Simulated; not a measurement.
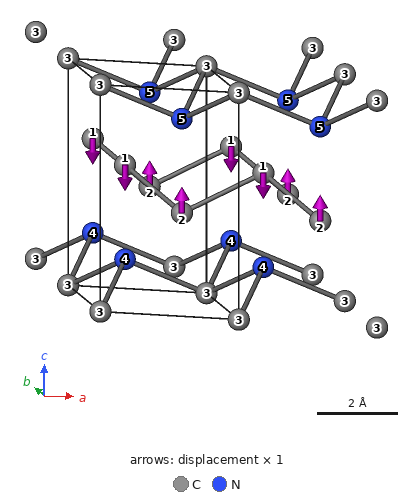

A relaxation of solid C₃N₂ (a generated structure, set up in P-3m1) (coarse preliminary run). The starting structure is drawn; purple arrows show the displacements (the part carried along by the change of the cell is left out), at their true length.

The picture is a ball-and-stick view of the cell of the calculation, repeated 2 × 2 × 1 with one cell outlined, seen slightly off an axis.

These are results of DFT PBE, scalar-relativistic, plane waves, PAW, not measurements. Set-up: plane-wave cutoff 420 eV; k-point mesh 6 × 6 × 4; occupations gaussian; smearing width 0.1 eV; collinear spin; cell and atoms relaxed; force threshold 0.04 eV/Å; at most 70 steps.

Q: Atoms of which element are displaced furthest, and by how much?

A: Carbon: up to 0.68 Å, against 0.02 Å for nitrogen.

Q: What did the optimiser do to the structure, and how much energy did it gain?

A: Over 10 accepted moves (13 points after the start) the energy falls by 18.429 eV per cell of the calculation. Largest force component: 2.2 eV/Å at the start, 0.011 eV/Å at the end. Pressure: −30.42 GPa at the start and 0.05 GPa at the end. The line search rejected the trial step at point 7 of the run, counted from 0. The SCF was repeated twice at an unchanged geometry on a basis and grid sized afresh for the cell, which shifted the energy by 21.8 meV per cell of the calculation at most. The largest moves relative to the cell, 0.68 Å, are those of C1 and C2. C2 goes along +c. Largest moves by element: C 0.68 Å, N 0.02 Å. The drawn cell changes as follows: a = b 3.663 → 2.529 Å (−31.0 %), c 5.844 → 5.155 Å (−11.8 %); the volume changes by −58.0 %. Near-neighbour distances that change, for instance: C1–N4 2.428 → 1.448 Å, C1–C2 2.314 → 1.553 Å, C3–N4 2.324 → 1.697 Å. New near contacts form: C1–N4 (2.43 → 1.45 Å), C2–N5 (2.43 → 1.45 Å). The space group stays P-3m1 (No. 164). The program noted that the starting moments weren't kept. Cost: 59 s on 1 thread of Arm Neoverse V1, on a shared host, peak memory 0.34 GiB.
